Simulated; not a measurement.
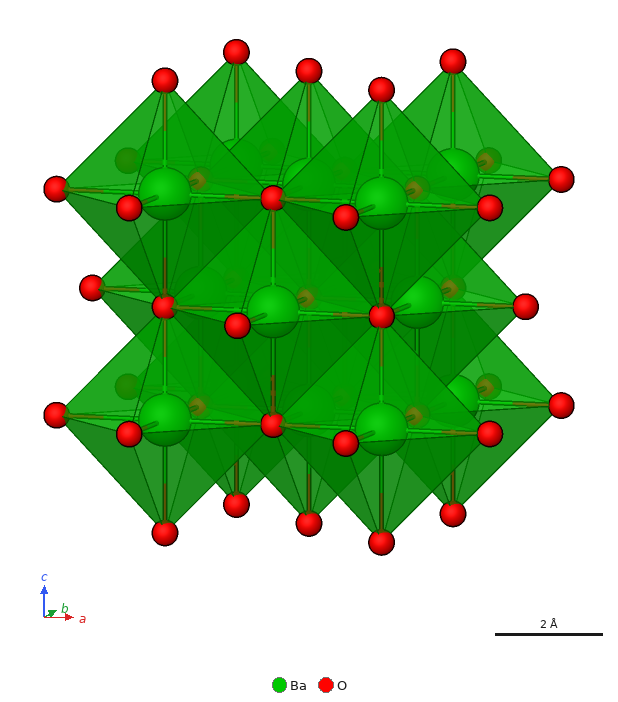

The structure (polyhedral view of the cell 4 times as large as that of the calculation, set on its symmetry axes, seen slightly off an axis; polyhedra are completed across the faces of the cell).

**BaO: single-point calculation**

The run: single-point calculation of BaO (Fm-3m, 2 atoms in the cell). Method and program: DFT, PBE, all-electron LAPW, no spin polarisation.

Some settings of this run were made unusual or wrong on purpose.

### The input
```yaml
crystal:
  lattice:
    - [0.0, 2.1383034871, 2.1383034871]
    - [2.1383034871, 0.0, 2.1383034871]
    - [2.1383034871, 2.1383034871, 0.0]
  atoms:
    - { symbol: Ba, position: [0.0, 0.0, 0.0] }
    - { symbol: O, position: [0.5, 0.5, 0.5] }
kpoints:
  mp_grid: { grid: [9, 9, 9] }
  band_path:
    path:
      - [0.0, 0.0, 0.0]
      - [0.5, 0.0, 0.5]
      - [0.625, 0.25, 0.625]
      - [0.375, 0.375, 0.75]
      - [0.0, 0.0, 0.0]
      - [0.5, 0.5, 0.5]
      - [0.5, 0.25, 0.75]
      - [0.5, 0.0, 0.5]
    npoints: 6
scf:
  occupations: { method: fermi_dirac, width: 0.03 }
  mixing: { algorithm: anderson, beta: 1.0, ndim: 1, preconditioner: none }
  max_iter: 75
hamiltonian:
  xc: pbe
  pseudopotentials: { kind: all_electron, lapw: { basis_error: 0.001 } }
output:
  forces: true
  stress: true
  eigenvalues: true
  populations: true
```

Launch command:
```bash
dft run input.yaml --threads 1 --pin off --max-ram 2048MiB --backend cpu --events-out ev --progress --plain --runs-dir out
```

### Log
```
Ba: projections on atomic orbitals take those of the free atom 1s2 2s2 2p6 3s2 3p6 3d10 4s2 4p6 4d10 5s2 5p6 6s2, of charge +0.00 (hamiltonian.pseudopotentials.projection_atoms)
O: projections on atomic orbitals take those of the free atom 1s2 2s2 2p4, of charge +0.00 (hamiltonian.pseudopotentials.projection_atoms)
LAPW: plane waves up to 9.790 Å⁻¹, error target 1.0e-3 eV per atom; small_component_spin mean_spin; O in spheres of 0.960 Å, 8 of its electrons in bands, Dirac shells []; Ba in spheres of 1.178 Å, 28 of its electrons in bands, Dirac shells [] (how accurate: hamiltonian.pseudopotentials.lapw.basis_error, Limitations)
Engine: dft, x86_64-unknown-linux-gnu
Pseudopotentials: kind: all_electron
Pseudopotential: Ba, LAPW, valence charge 28, lapw/all_electron/scalar/gaussian/Ba, Koelling and Harmon's equation, gaussian nucleus
Pseudopotential: O, LAPW, valence charge 8, lapw/all_electron/scalar/gaussian/O, Koelling and Harmon's equation, gaussian nucleus
Functional definition: PBE
  parameter kappa = 0.804
  parameter beta = 0.06672455060314922
  exchange = pbe_x(kappa = kappa, mu = beta*pi^2/3)
  correlation = pbe_c(beta = beta)
Crystal: 2 atoms, lattice volume = 19.554 Å³
Basis set: ecut = 365.1948836073395 eV, 331 PW (Γ), exchange–correlation at level 2
Bands: 22, of which v1, the nominal top of the filled ones, is band 18 counted from 1 (17 counted from 0)
Symmetry: 48 space group operations
Space group: Fm-3m (ITA 225), of the structure as read, at distance tolerance 2.7e-5 Å
k-points: 35 of 729
Non-local potential: Ba, projectors of the file, none
Non-local potential: O, projectors of the file, none
Initial density: superposition of atomic densities (chi_scale 0.1, normalization cell, long waves kept (reshape's long-wave potential 0.00 eV rms))
Initial wavefunctions: plane waves of lowest kinetic energy (no species holds an atomic orbital)
Functional: x = pbe(κ = 0.804, μ = 0.2195149727645171), c = pbe(β = 0.06672455060314922)
iter 1 solved again at ethr=1.31e-2 eV; its pass at ethr=1.00e-1 eV (dr2=4.71e0 eV) is discarded
SCF iter   1: F=—  HF=-223416.130779 eV  |F-HF|=—  |Δ(HF+E_count)|=         —  Δρ=1.52e-1  dr2=4.71e0  ethr=1.31e-2  ⟨swp⟩=2.0  Hψ=5253  notcnv=0
SCF iter   2: F=—  HF=-223433.666170 eV  |F-HF|=—  |Δ(HF+E_count)|=    1.75e1  Δρ=3.85e-1  dr2=3.17e1  ethr=1.31e-2  ⟨swp⟩=3.0  Hψ=7244  notcnv=0
automatic band count: the SCF goes on with 26 bands, as 22 were too few: the levels above may hold too much charge
SCF iter   3: F=—  HF=-223512.743482 eV  |F-HF|=—  |Δ(HF+E_count)|=    7.91e1  Δρ=5.36e-1  dr2=6.17e1  ethr=1.31e-2  ⟨swp⟩=4.9  Hψ=3394  notcnv=0  defer=6
SCF iter   4: F=—  HF=-223624.065813 eV  |F-HF|=—  |Δ(HF+E_count)|=    1.11e2  Δρ=1.03e0  dr2=2.41e2  ethr=1.31e-2  ⟨swp⟩=3.7  Hψ=3360  notcnv=0
SCF iter   5: F=—  HF=-224120.683410 eV  |F-HF|=—  |Δ(HF+E_count)|=    4.97e2  Δρ=1.47e0  dr2=4.98e2  ethr=1.31e-2  ⟨swp⟩=5.1  Hψ=3777  notcnv=0  defer=6
SCF iter   6: F=—  HF=-225237.594969 eV  |F-HF|=—  |Δ(HF+E_count)|=    1.12e3  Δρ=1.77e0  dr2=7.06e2  ethr=1.31e-2  ⟨swp⟩=4.0  Hψ=3548  notcnv=0
SCF iter   7: F=—  HF=-229227.845514 eV  |F-HF|=—  |Δ(HF+E_count)|=    3.99e3  Δρ=3.44e0  dr2=2.66e3  ethr=1.31e-2  ⟨swp⟩=8.2  Hψ=4989  notcnv=0  defer=11
SCF iter   8: F=—  HF=-234878.764053 eV  |F-HF|=—  |Δ(HF+E_count)|=    5.65e3  Δρ=3.44e0  dr2=2.67e3  ethr=1.31e-2  ⟨swp⟩=5.0  Hψ=4019  notcnv=0
the basis was enlarged: its passes take 479.7 KiB over the memory plan, 1 of 1 planned eigensolver slots
SCF iter   9: F=—  HF=-233682.052610 eV  |F-HF|=—  |Δ(HF+E_count)|=    1.20e3  Δρ=3.52e0  dr2=2.79e3  ethr=1.31e-2  ⟨swp⟩=10.5  Hψ=6661  notcnv=0  defer=26
SCF iter  10: F=—  HF=-235962.134949 eV  |F-HF|=—  |Δ(HF+E_count)|=    2.28e3  Δρ=3.79e0  dr2=3.25e3  ethr=1.31e-2  ⟨swp⟩=5.0  Hψ=4060  notcnv=0  defer=5
SCF iter  11: F=—  HF=-236622.000624 eV  |F-HF|=—  |Δ(HF+E_count)|=    6.60e2  Δρ=4.15e0  dr2=3.91e3  ethr=1.31e-2  ⟨swp⟩=10.5  Hψ=6341  notcnv=0  defer=26
SCF iter  12: F=—  HF=-238701.407265 eV  |F-HF|=—  |Δ(HF+E_count)|=    2.08e3  Δρ=4.15e0  dr2=3.91e3  ethr=1.31e-2  ⟨swp⟩=4.9  Hψ=4142  notcnv=0  defer=17
the basis was enlarged: its passes take 888.9 KiB over the memory plan, 1 of 1 planned eigensolver slots
SCF iter  13: F=—  HF=-237581.827937 eV  |F-HF|=—  |Δ(HF+E_count)|=    1.12e3  Δρ=4.17e0  dr2=3.95e3  ethr=1.31e-2  ⟨swp⟩=11.2  Hψ=6799  notcnv=0  defer=29
SCF iter  14: F=—  HF=-248161.809192 eV  |F-HF|=—  |Δ(HF+E_count)|=    1.06e4  Δρ=4.17e0  dr2=3.95e3  ethr=1.31e-2  ⟨swp⟩=3.7  Hψ=3263  notcnv=0
the basis was enlarged: its passes take 2.1 MiB over the memory plan, 1 of 1 planned eigensolver slots
SCF iter  15: F=—  HF=-243878.256537 eV  |F-HF|=—  |Δ(HF+E_count)|=    4.28e3  Δρ=4.14e0  dr2=3.90e3  ethr=1.31e-2  ⟨swp⟩=12.0  Hψ=7572  notcnv=0  defer=58
SCF iter  16: F=—  HF=-255897.792589 eV  |F-HF|=—  |Δ(HF+E_count)|=    1.20e4  Δρ=4.14e0  dr2=3.90e3  ethr=1.31e-2  ⟨swp⟩=2.0  Hψ=2590  notcnv=0
SCF iter  17: F=—  HF=-247745.018288 eV  |F-HF|=—  |Δ(HF+E_count)|=    8.15e3  Δρ=4.13e0  dr2=3.87e3  ethr=1.31e-2  ⟨swp⟩=12.2  Hψ=7405  notcnv=0  defer=49
SCF iter  18: F=—  HF=-262921.681748 eV  |F-HF|=—  |Δ(HF+E_count)|=    1.52e4  Δρ=4.13e0  dr2=3.87e3  ethr=1.31e-2  ⟨swp⟩=2.0  Hψ=2590  notcnv=0
SCF iter  19: F=—  HF=-250769.526802 eV  |F-HF|=—  |Δ(HF+E_count)|=    1.22e4  Δρ=4.10e0  dr2=3.82e3  ethr=1.31e-2  ⟨swp⟩=11.4  Hψ=7238  notcnv=0  defer=97
SCF iter  20: F=—  HF=-267251.500694 eV  |F-HF|=—  |Δ(HF+E_count)|=    1.65e4  Δρ=4.10e0  dr2=3.82e3  ethr=1.31e-2  ⟨swp⟩=2.0  Hψ=2590  notcnv=0
the basis was enlarged: its passes take 2.3 MiB over the memory plan, 1 of 1 planned eigensolver slots
SCF iter  21: F=—  HF=-252264.371765 eV  |F-HF|=—  |Δ(HF+E_count)|=    1.50e4  Δρ=4.07e0  dr2=3.76e3  ethr=1.31e-2  ⟨swp⟩=11.9  Hψ=7334  notcnv=0  defer=91
SCF iter  22: F=—  HF=-267667.407462 eV  |F-HF|=—  |Δ(HF+E_count)|=    1.54e4  Δρ=4.07e0  dr2=3.76e3  ethr=1.31e-2  ⟨swp⟩=2.0  Hψ=2590  notcnv=0
SCF iter  23: F=—  HF=-252446.470395 eV  |F-HF|=—  |Δ(HF+E_count)|=    1.52e4  Δρ=4.07e0  dr2=3.76e3  ethr=1.31e-2  ⟨swp⟩=11.6  Hψ=7301  notcnv=0  defer=102
SCF iter  24: F=—  HF=-267708.117622 eV  |F-HF|=—  |Δ(HF+E_count)|=    1.53e4  Δρ=4.07e0  dr2=3.76e3  ethr=1.31e-2  ⟨swp⟩=2.0  Hψ=2590  notcnv=0
SCF iter  25: F=—  HF=-252466.188297 eV  |F-HF|=—  |Δ(HF+E_count)|=    1.52e4  Δρ=4.07e0  dr2=3.76e3  ethr=1.31e-2  ⟨swp⟩=11.6  Hψ=7313  notcnv=0  defer=94
SCF iter  26: F=—  HF=-267712.452530 eV  |F-HF|=—  |Δ(HF+E_count)|=    1.52e4  Δρ=4.07e0  dr2=3.76e3  ethr=1.31e-2  ⟨swp⟩=2.0  Hψ=2590  notcnv=0
SCF iter  27: F=—  HF=-252468.356224 eV  |F-HF|=—  |Δ(HF+E_count)|=    1.52e4  Δρ=4.07e0  dr2=3.76e3  ethr=1.31e-2  ⟨swp⟩=11.9  Hψ=7298  notcnv=1  defer=96
SCF iter  28: F=—  HF=-267712.983843 eV  |F-HF|=—  |Δ(HF+E_count)|=    1.52e4  Δρ=4.07e0  dr2=3.76e3  ethr=1.31e-2  ⟨swp⟩=2.0  Hψ=2590  notcnv=0
SCF iter  29: F=—  HF=-252468.586887 eV  |F-HF|=—  |Δ(HF+E_count)|=    1.52e4  Δρ=4.07e0  dr2=3.76e3  ethr=1.31e-2  ⟨swp⟩=12.0  Hψ=7330  notcnv=0  defer=83
SCF iter  30: F=—  HF=-267713.104082 eV  |F-HF|=—  |Δ(HF+E_count)|=    1.52e4  Δρ=4.07e0  dr2=3.76e3  ethr=1.31e-2  ⟨swp⟩=2.0  Hψ=2590  notcnv=0
SCF iter  31: F=—  HF=-252468.574623 eV  |F-HF|=—  |Δ(HF+E_count)|=    1.52e4  Δρ=4.07e0  dr2=3.76e3  ethr=1.31e-2  ⟨swp⟩=11.7  Hψ=7290  notcnv=0  defer=100
SCF iter  32: F=—  HF=-267712.854096 eV  |F-HF|=—  |Δ(HF+E_count)|=    1.52e4  Δρ=4.07e0  dr2=3.76e3  ethr=1.31e-2  ⟨swp⟩=2.0  Hψ=2590  notcnv=0
SCF iter  33: F=—  HF=-252468.716610 eV  |F-HF|=—  |Δ(HF+E_count)|=    1.52e4  Δρ=4.07e0  dr2=3.76e3  ethr=1.31e-2  ⟨swp⟩=11.8  Hψ=7308  notcnv=0  defer=95
SCF iter  34: F=—  HF=-267713.519095 eV  |F-HF|=—  |Δ(HF+E_count)|=    1.52e4  Δρ=4.07e0  dr2=3.76e3  ethr=1.31e-2  ⟨swp⟩=2.0  Hψ=2590  notcnv=0
SCF iter  35: F=—  HF=-252468.635461 eV  |F-HF|=—  |Δ(HF+E_count)|=    1.52e4  Δρ=4.07e0  dr2=3.76e3  ethr=1.31e-2  ⟨swp⟩=11.5  Hψ=7277  notcnv=0  defer=109
SCF iter  36: F=—  HF=-267713.129872 eV  |F-HF|=—  |Δ(HF+E_count)|=    1.52e4  Δρ=4.07e0  dr2=3.76e3  ethr=1.31e-2  ⟨swp⟩=2.0  Hψ=2590  notcnv=0
SCF iter  37: F=—  HF=-252468.745222 eV  |F-HF|=—  |Δ(HF+E_count)|=    1.52e4  Δρ=4.07e0  dr2=3.76e3  ethr=1.31e-2  ⟨swp⟩=12.0  Hψ=7338  notcnv=0  defer=88
SCF iter  38: F=—  HF=-267713.572804 eV  |F-HF|=—  |Δ(HF+E_count)|=    1.52e4  Δρ=4.07e0  dr2=3.76e3  ethr=1.31e-2  ⟨swp⟩=2.0  Hψ=2590  notcnv=0
SCF iter  39: F=—  HF=-252468.707044 eV  |F-HF|=—  |Δ(HF+E_count)|=    1.52e4  Δρ=4.07e0  dr2=3.76e3  ethr=1.31e-2  ⟨swp⟩=11.5  Hψ=7287  notcnv=0  defer=105
SCF iter  40: F=—  HF=-267713.389404 eV  |F-HF|=—  |Δ(HF+E_count)|=    1.52e4  Δρ=4.07e0  dr2=3.76e3  ethr=2.78e-6  ⟨swp⟩=11.7  Hψ=6033  notcnv=9  defer=196
Mixer restart at iter 40: flushing history
iteration 40: the SCF's residuals had fallen too slowly under its mixing. It goes on by minimising its free energy, and can end on another state than longer mixing would; under `scf.algorithm: density_mixing` no SCF does so, but by `scf.convergence.dm_fallback`
SCF iter  41: F=—  HF=-239673.089954 eV  |F-HF|=—  |Δ(HF+E_count)|=    2.80e4  Δρ=4.01e0  dr2=3.65e3  ethr=2.78e-6  ⟨swp⟩=19.9  Hψ=13552  notcnv=64  defer=32
SCF iter  42: F=—  HF=-234292.472694 eV  |F-HF|=—  |Δ(HF+E_count)|=    5.38e3  Δρ=1.35e0  dr2=3.99e2  ethr=2.78e-6  ⟨swp⟩=8.0  Hψ=5969  notcnv=0
SCF iter  43: F=—  HF=-223767.065158 eV  |F-HF|=—  |Δ(HF+E_count)|=    1.05e4  Δρ=8.85e-1  dr2=1.74e2  ethr=2.78e-6  ⟨swp⟩=9.7  Hψ=6554  notcnv=0
SCF iter  44: F=—  HF=-223426.636978 eV  |F-HF|=—  |Δ(HF+E_count)|=    3.40e2  Δρ=1.81e-1  dr2=7.25e0  ethr=2.78e-6  ⟨swp⟩=7.5  Hψ=5173  notcnv=0  defer=42
SCF iter  45: F=—  HF=-223412.590124 eV  |F-HF|=—  |Δ(HF+E_count)|=    1.40e1  Δρ=1.59e-2  dr2=5.21e-2  ethr=2.78e-6  ⟨swp⟩=4.5  Hψ=4567  notcnv=0  defer=6
SCF iter  46: F=—  HF=-223412.524128 eV  |F-HF|=—  |Δ(HF+E_count)|=         —  Δρ=2.31e-3  dr2=1.00e-3  ethr=2.78e-6  ⟨swp⟩=3.1  Hψ=3382  notcnv=0
the basis was enlarged: its passes take 2.6 MiB over the memory plan, 1 of 1 planned eigensolver slots
iter 47 solved again at ethr=1.36e-7 eV; its pass at ethr=2.78e-6 eV (dr2=4.90e-5 eV) is discarded
SCF iter  47: F=—  HF=-223412.522945 eV  |F-HF|=—  |Δ(HF+E_count)|=   1.18e-3  Δρ=4.85e-4  dr2=4.91e-5  ethr=1.36e-7  ⟨swp⟩=2.0  Hψ=4580  notcnv=0
SCF iter  48: F=—  HF=-223412.522859 eV  |F-HF|=—  |Δ(HF+E_count)|=   8.55e-5  Δρ=6.36e-5  dr2=7.04e-7  ethr=1.36e-7  ⟨swp⟩=2.1  Hψ=2631  notcnv=0
SCF iter  49: F=-223412.522857 eV  HF=-223412.522857 eV  |F-HF|=5.36e-8  |Δ(HF+E_count)|=   2.27e-6  Δρ=6.76e-6  dr2=7.74e-9  ethr=1.96e-9  ⟨swp⟩=3.0  Hψ=2730  notcnv=0
SCF iter  50: F=-223412.522857 eV  HF=-223412.522857 eV  |F-HF|=5.37e-8  |Δ(HF+E_count)|=  3.49e-10  Δρ=6.75e-6  dr2=7.73e-9  ethr=2.15e-11  ⟨swp⟩=3.8  Hψ=3342  notcnv=0
SCF 1 converged in 50 iterations: F = -223412.522857 eV  dr2 = 7.73e-9
```

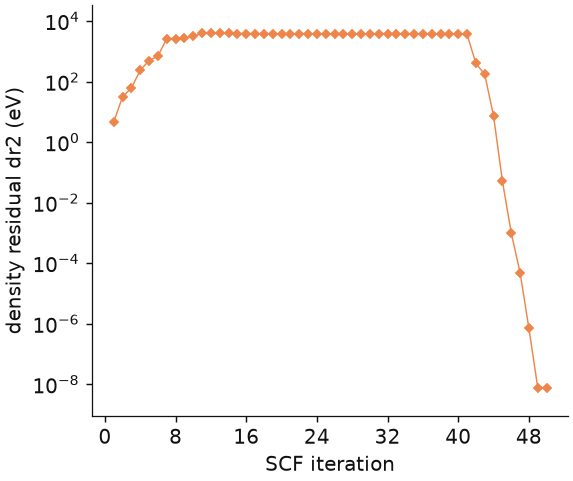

Convergence of the self-consistent field: density residual dr2 against the SCF iteration. The residual lingers near 4 × 10³ from about step 7 to 41 before it falls again.

```
NSCF: frozen V_eff on 43 k-points
SCF converged after 50 iterations
Free energy (F): -223412.522857 eV
Harris-Foulkes:  -223412.522857 eV  (|F-HF|=5.37e-8)
Internal energy: -223412.519567 eV  (E = F + TS)
E sigma→0 (E₀):  -223412.521212 eV
Entropy (-TS):   -0.003289 eV (-1.645 meV/atom)
Fermi energy:    30.075514 eV
--- Per-component energies (eV) ---
  E_band       = -2418.365979
  E_kinetic    = 238009.604287
  E_xc         = -5646.121367
  E_electrostatic = -455776.002487  (all electrons and nuclei)
  E_smearing   = -0.003289  (= −TS)
  E_closure    = 0.000000  (closes the sum)
  E_atoms      = -223411.303573  (free atoms, spherical and without spin; not in F)
  Σ components = -223412.522857   (vs F -223412.522857, Δ=0.00e0)
  Basis errors (estimates in eV, not in F): energy 4.5e-4 per atom: plane waves 4.1e-4 (2.1e-4 summed), levels above the bands 4.1e-169, relativity 7.3e-8, radial functions 4.8e-5, core shells 2.0e-8; eigenvalues (radial functions only) 4.0e-6; not estimated: angular momenta, meshes, grids; target (lapw.basis_error) 1.0e-3; muffin-tin radii O 0.960 Å, Ba 1.178 Å
--- Forces (eV/Å), atoms counted from 1 ---
  atom   1  Ba    -0.00000000     0.00000000    -0.00000000
  atom   2  O      0.00000000    -0.00000000     0.00000000
  max |Σ_I F_I| component: 2.89e-30 eV/Å
--- Stress (GPa, compression-positive) ---
      267.687009       0.000000      -0.000000
        0.000000     267.687009       0.000000
       -0.000000       0.000000     267.687009
  P = ⅓ Tr σ = 267.6870 GPa (2676.870 kbar)
--- Band table (eV; the first three rows and the last of 35) ---
  k-point 0: bands = ["-474.8576", "-204.2818", "-141.4449", "-141.4449", "-141.4449", "-50.3321", "-50.3321", "-50.3321", "-50.3274", "-50.3274", "-0.5768", "14.2491", "19.7919", "19.7919", "19.7919", "27.4011", "27.4011", "27.4011", "33.3151", "33.3151", "33.3151", "34.6410", "38.3799", "38.3799", "40.0697", "42.3898"]
  k-point 1: bands = ["-474.8576", "-204.2818", "-141.4450", "-141.4449", "-141.4449", "-50.3318", "-50.3315", "-50.3315", "-50.3273", "-50.3273", "-0.3190", "13.3589", "19.8130", "19.8130", "20.0329", "26.7693", "26.7693", "26.9489", "32.4116", "33.7345", "33.7345", "36.5861", "39.0993", "39.0993", "40.9046", "42.4051"]
  k-point 2: bands = ["-474.8576", "-204.2818", "-141.4450", "-141.4450", "-141.4450", "-50.3311", "-50.3308", "-50.3308", "-50.3265", "-50.3265", "0.4395", "11.3111", "19.9079", "19.9079", "20.2849", "25.3981", "25.3981", "26.1223", "32.3235", "34.8752", "34.8752", "38.9535", "40.3409", "40.3409", "41.5562", "42.1433"]
  k-point 34: bands = ["-474.8576", "-204.2818", "-141.4451", "-141.4451", "-141.4450", "-50.3297", "-50.3294", "-50.3273", "-50.3249", "-50.3225", "4.3029", "8.1170", "13.9539", "14.2227", "20.9133", "24.4016", "29.9577", "30.0545", "32.7740", "34.7883", "39.8067", "39.8554", "40.7525", "40.9069", "41.4259", "42.9550"]
--- Löwdin populations: 2 sites ---
  site symbol       q [e]
     0     Ba     53.9522
     1      O      9.2646
  spilling = 0.012238 (of n_electrons = 64.000000)
```

### What the run reported

- outcome: converged
- space group (tolerance 0.01 Å): Fm-3m (225)
- electrons in bands: 36
- free energy: −223412.5229 eV
- Fermi energy: 30.076 eV
- pressure: 267.69 GPa
- largest force (length of the vector): under 0.001 eV/Å
- hardware: 1 thread of Intel Xeon (Sapphire Rapids), 16 GiB of memory available, shared host
- wall time: 74 s
- peak memory: 0.42 GiB

### What went wrong

A setting was made wrong on purpose: mixing far too strong (`scf.mixing`). Undamped mixing lets the charge slosh. The program still converged; that alone doesn't make its numbers results for the intended system.
